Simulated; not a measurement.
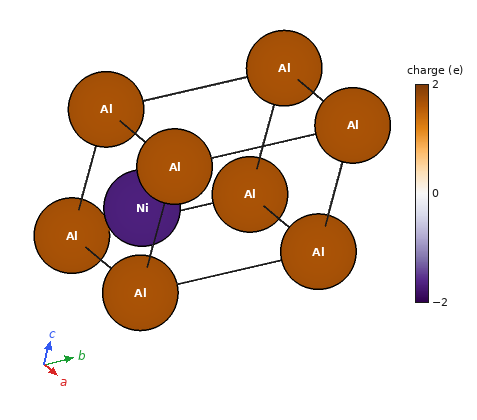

Spheres-only drawing of the structure, looking slightly off an axis. The lines enclose the simulation cell; boundary atoms appear with their images. The atoms of this AlNi cell are coloured by their Bader charge.

Setup: unnamed code, DFT, PAW plane waves, LDA; a 420 eV plane-wave basis, a 12×12×12 sampling of the Brillouin zone, Fermi-Dirac smearing of 0.1 eV, no spin polarisation (a spin-restricted run, not always the ground state). The pressure of the cell is 17 GPa.

> Summarise the charge transfer.

Most positive: Al; most negative: Ni. Charges: about Al +1.7 e; Ni -1.7 e.

The model is a generated cell, made by putting these elements into a known structure type (the compound may or may not exist in this form); its atoms and cell weren't optimised. It was the input of a calculation with the program.

At this level of theory the cell isn't at rest (compressed, at 17 GPa), so its distances can differ from those at equilibrium, the more so the softer the solid.

The run behind this (2 atoms in its input) took 16 s of wall time on one thread (processor not recorded). The program was a development build.
